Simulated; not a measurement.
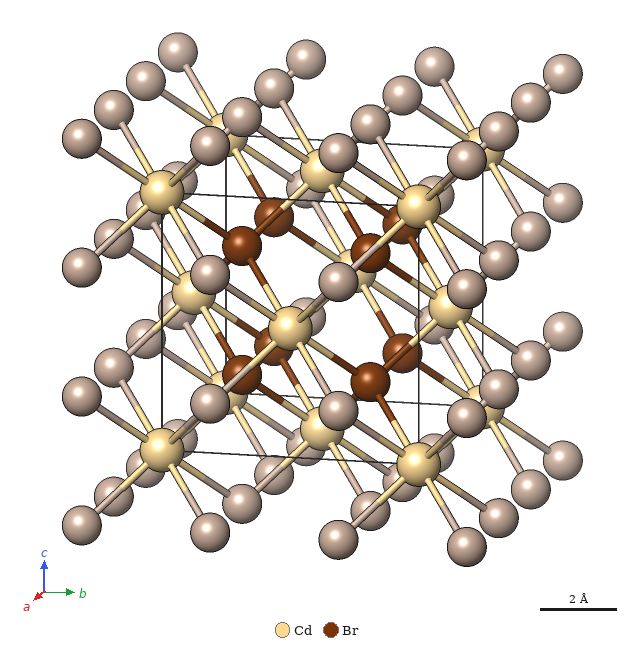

The image is a ball-and-stick drawing of a crystal, viewed slightly off an axis. The frame is the conventional unit cell; atoms at its boundary are shown with their periodic copies. Bonded atoms from the next cells complete the picture, in fainter colours.

CdBr₂, fluorite (CaF₂ type), space group Fm-3m (No. 225), a = 7.026 Å, b = 7.026 Å, c = 7.026 Å, α = 90.00°, β = 90.00°, γ = 90.00°. Starting structure: a structure type filled with these elements by a generator (whether the compound takes this form wasn't checked). The cell was then strained or its atoms displaced on purpose. An electronic-structure calculation with the program was run on it.

This one geometry was computed with an electronic-structure code (DFT, plane waves, PAW) at three levels of theory: r2SCAN, PBE and HSE06. It was relaxed with r2SCAN and then strained.

> How does the band gap change with the level of theory?

PBE: a gap of 0.23 eV, indirect; r2SCAN: a gap of 0.82 eV, indirect; HSE06: a gap of 1.30 eV, indirect.

> Collect the results in a table.

| level | cutoff (eV) | k-mesh of the run's cell | gap (eV) | pressure (GPa) |
| --- | --- | --- | --- | --- |
| r2SCAN | 500 | 6×6×6 | 0.82 | -1.5 |
| PBE | 420 | 6×6×6 | 0.23 | -0.3 |
| HSE06 | 420 | 4×4×4 | 1.30 | -1.4 |

Gaps are taken on the k-mesh, the band path or extra points of each run.

Wall time of the runs with 3 atoms in the input: PBE single point, 2.5 s; r2SCAN single point, 6 s; HSE06 single point, 58 s. They ran on 4 threads (processor not recorded). Launch command: `dft run input.yaml --threads 4 --pin off --max-ram 3686MiB --backend cpu --events-out ev --progress --plain --runs-dir out`. This isn't a like-for-like benchmark. The program was a development build.
